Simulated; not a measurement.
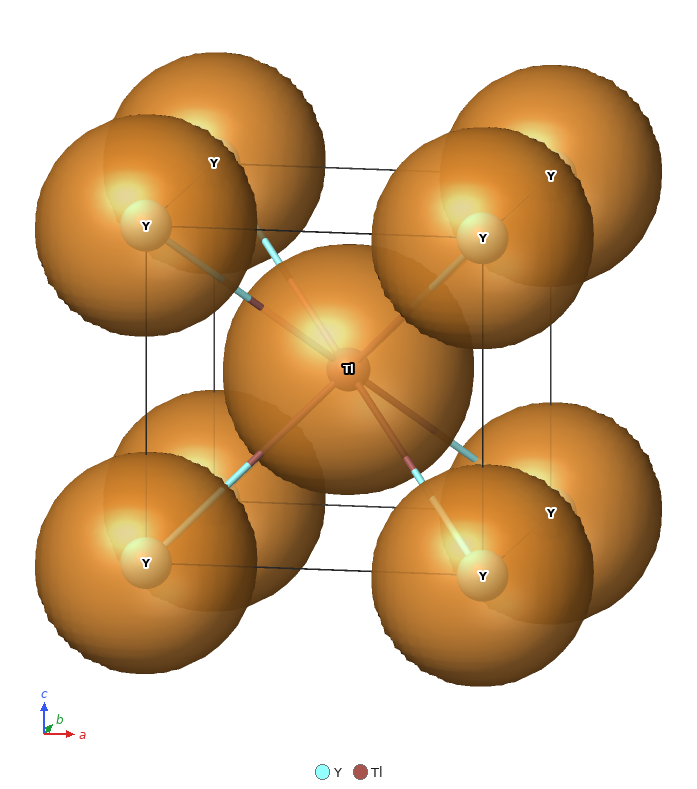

YTl. Isosurface of the valence electron density at 0.2 e/Å³ (orange), seen slightly off an axis. Sticks mark near contacts.

Space group Pm-3m; a generated structure, not necessarily the stable one; built by placing these elements on a known structure type.

The calculation used DFT PBE, scalar-relativistic, plane waves, PAW.

In a PAW calculation such maps are meaningful between the atoms, not at the nuclei.

How is the density connected at this value?

At this value the density breaks into separate islands; it holds about 80 % of the electrons treated as valence (semicore included). It bridges none of the near contacts. It is pinched off along the shortest Y–Tl (3.29 Å) contacts. On the grid the lowest density along these lines, outside the cores, is 0.13 e/Å³ (Y–Tl, 3.29 Å).

Cost: the PBE single point behind this (2 atoms in its input) took 7.2 s on 2 threads of Arm Neoverse V1, with a peak memory of 0.46 GiB. The host was shared, so the time is rough. The program was a development build.
